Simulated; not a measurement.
## Electronic structure of SiC (slab) in real space

Input

```
crystal:
  lattice:
    - [3.0784473327, 0.0, 0.0]
    - [-1.5392236664, 2.6660135944, 0.0]
    - [0.0, 0.0, 24.6]
  atoms:
    - { symbol: Si, position: [0.3333333333, 0.6666666667, 0.3333333333] }
    - { symbol: C, position: [0.6666666667, 0.3333333333, 0.3333333333] }
  periodic: [true, true, false]
kpoints:
  mp_grid: { grid: [6, 6, 1] }
  band_path:
    path:
      - [0.0, 0.0, 0.0]
      - [0.5, 0.0, 0.0]
      - [0.3333333333, 0.3333333333, 0.0]
      - [0.0, 0.5, 0.0]
    npoints: 1
hamiltonian:
  xc: pbe0
scf:
  occupations: { method: fixed }
  n_extra_bands: 4
output:
  forces: true
  stress: true
  eigenvalues: true
  write_density: true
  write_potential: true
  elf: true
  volumetric_format: npy
```

Started from the honeycomb monolayer prototype, which need not be the ambient phase.

Theory: DFT, PBE0, plane waves, PAW.

Core electrons are frozen (PAW), and the valence fields are smoothed inside the atomic spheres.

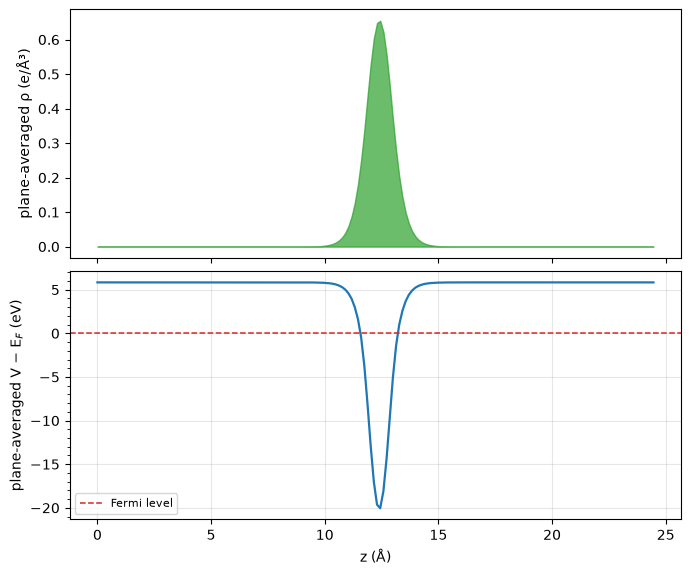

Figure 1. Plane average of the electrostatic potential energy of an electron and of the valence charge density (pseudo) across the slab.

How far above the Fermi level of the calculation is the vacuum level?

5.8 eV. The slab has a gap, so where the Fermi level lies in it, or at its edge, is a convention, and this isn't a work function in the metallic sense.

What are the slab's thickness and the vacuum gap?

The outermost nuclei are 0.0 Å apart, in 1 atomic plane; the rest of the cell's height, 24.6 Å, is vacuum.

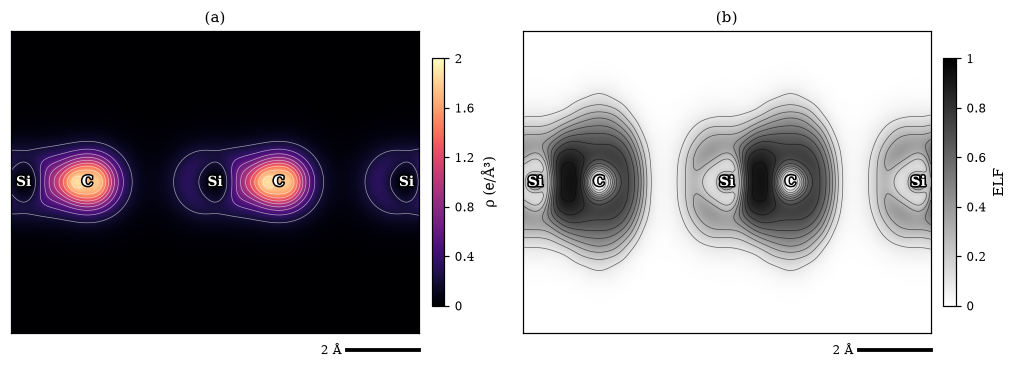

Figure 2. (a) valence electron density; (b) ELF on the (110) plane of the calculation cell, a cut from vacuum to vacuum.

What do the fields say about this system?

The section cuts through Si and C sites. Si–C (1.78 Å): the density is about 1.1 e/Å³ at the midpoint; the ELF peaks at about 0.95 between the atoms: localised, covalent bonding. The density dies away to nearly zero in the vacuum.

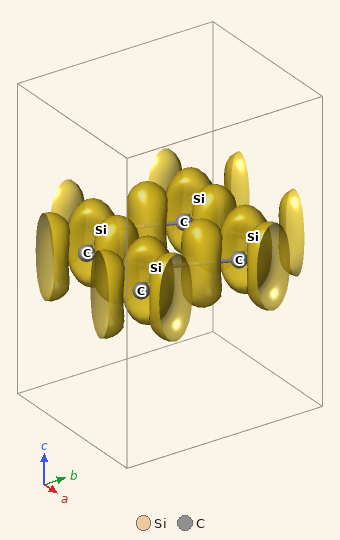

Figure 3. Isosurface of the ELF at 0.8 (yellow), seen slightly off an axis. Only the valence region is drawn (cores and ρ < 0.01 e/Å³ removed). Sticks mark near contacts.

Describe the localisation domains.

The surface consists of three regions between bonded C–Si atoms (shared pairs), counted in one cell of 2 atoms. Counts are for one cell; the picture repeats the cell along the surface.

Run time: the PBE0 single point behind this (2 atoms in its input) took 56 s on one NVIDIA H100 GPU, with 2 threads of AMD EPYC 7R13 (Zen 3). The host was shared, and the program was a development build.
